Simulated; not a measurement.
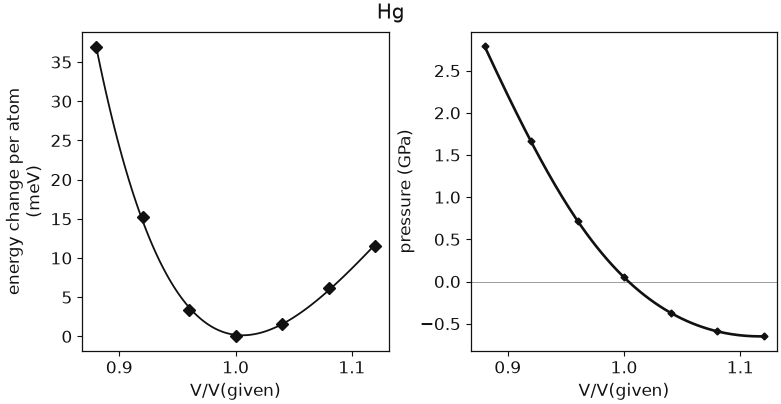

Figure. Energy change per atom and pressure against V/V(given) for Hg, space group Fd-3m (No. 227).

V(given) is 38.19 Å³/atom.

A third-order Birch–Murnaghan fit gives V0 = 38.42 Å³/atom, B0 = 11.8 GPa. The energy change per atom is 36.88 meV at V/V(given) 0.88 and 11.53 meV at 1.12; the lowest computed point is at V/V(given) 1.00 (0.00 meV), in a single well. The pressure falls from 2.79 GPa at V/V(given) 0.88 to −0.65 GPa at 1.12, and changes sign near 1.00.

Calculation: plane-wave DFT, scalar-relativistic PAW made under PBE with cores redone for the functional, no dispersion; the given relaxed cell is scaled uniformly, energy at zero smearing counts from the unscaled cell, pressure at the given Fermi-Dirac smearing is positive in compression. Level: r2SCAN, no spin polarisation.

- wave cutoff: 500 eV
- smearing width: 0.1 eV
- k mesh: 9×9×9

The given structure:
```yaml
crystal:
  lattice:
    - [0.00000, 3.36770, 3.36770]
    - [3.36770, 0.00000, 3.36770]
    - [3.36770, 3.36770, 0.00000]
  atoms:
    - { symbol: Hg, position: [0.12500, 0.12500, 0.12500] }
    - { symbol: Hg, position: [0.87500, 0.87500, 0.87500] }
```

Time and hardware: 7 timed runs behind this (r2SCAN equation of state; inputs of 2 atoms) needed 7.7 to 12 s of wall time each (median 8.5 s), on one thread of Intel Xeon Platinum 8259CL (Skylake/Cascade Lake). The hosts were shared, so the times are rough. The program was a development build.
